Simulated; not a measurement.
System: SiO₂, space group C2/m (No. 12) (cell built by us, not taken from a database).

Input file:
```
crystal:
  lattice:
    - [2.5049154706, -3.8442015407, 0.0004369275]
    - [2.5049154706, 3.8442015407, 0.0004369275]
    - [-2.1841805891, 0.0, 4.2079778864]
  atoms:
    - { symbol: Si, position: [0.320710254, 0.679289746, 0.0] }
    - { symbol: Si, position: [0.679289746, 0.320710254, 0.0] }
    - { symbol: Si, position: [0.5, 0.5, 0.5] }
    - { symbol: O, position: [0.6944504114, 0.6944504114, 0.2714970114] }
    - { symbol: O, position: [0.542730432, 0.8816150705, 0.7828156425] }
    - { symbol: O, position: [0.1183849295, 0.457269568, 0.2171843575] }
    - { symbol: O, position: [0.457269568, 0.1183849295, 0.2171843575] }
    - { symbol: O, position: [0.8816150705, 0.542730432, 0.7828156425] }
    - { symbol: O, position: [0.3055495886, 0.3055495886, 0.7285029886] }
basis:
  ecutwfc: 420
kpoints:
  mp_grid: { grid: [6, 6, 6] }
hamiltonian:
  xc: pbe
scf:
  occupations: { method: fixed }
output:
  eigenvalues: true
phonons:
  method: dfpt
  dielectric: true
  rigid_motions: translations
  eigenvectors: true
  qmesh: [2, 2, 2]
  temperatures: { t_max: 1000, t_step: 100 }
  qpath:
    path:
      - [[0.0, 0.0, 0.0], [-0.5, 0.5, 0.0], [-0.5, 0.5, 0.5], [0.0, 0.0, 0.5], [0.0, 0.0, 0.0]]
      - [[-0.5, 0.0, 0.5], [0.0, 0.0, 0.0], [-0.5, 0.0, 0.0]]
    npoints: 8
```

Command:
```bash
dft run input.yaml --threads 1 --pin off --max-ram 2560MiB --backend cpu --events-out ev --progress --plain --runs-dir out
```

Computed with an electronic-structure code: harmonic phonon frequencies at the irreducible points of a q mesh with atoms at rest in the given cell, q in fractions of the reciprocal cell vectors, no long-range term at q = 0, imaginary frequencies are negative, the first points where there are many; plane waves with PAW datasets. Level: PBE, no spin polarisation.

```tsv
setting	value
wave cutoff	420 eV
k mesh	6×6×6
occupations	fixed
pressure	0 GPa
phonon method	linear response
q mesh	2×2×2
```

Describe the result: the phonon frequencies at several wave vectors (in fractions of the reciprocal vectors of the given cell).

No frequency is imaginary, so the structure is stable to these displacements at the wave vectors computed. The highest mode among the wave vectors computed lies at 957.4 cm⁻¹, at (0 0 −0.5) (at the zone centre itself the field of polar modes is left out).

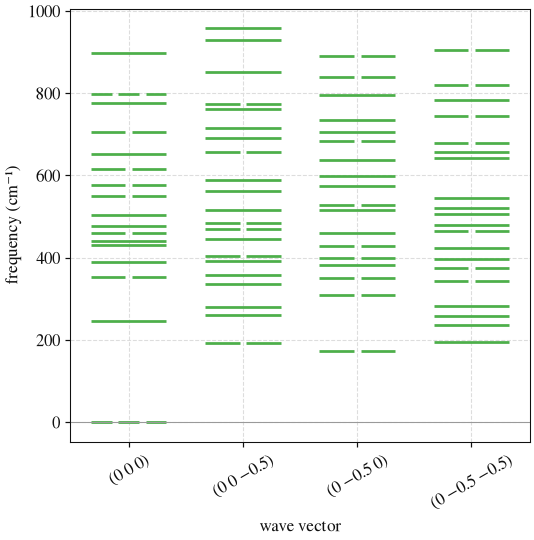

Imaginary frequencies are drawn as negative.

Time and hardware: the PBE phonon run behind this took 31 min (wall time) on one thread of Intel Xeon Platinum 8259CL (Skylake/Cascade Lake), with a peak memory of 1.4 GiB. The host was shared, so the time is rough. The program was a development build.
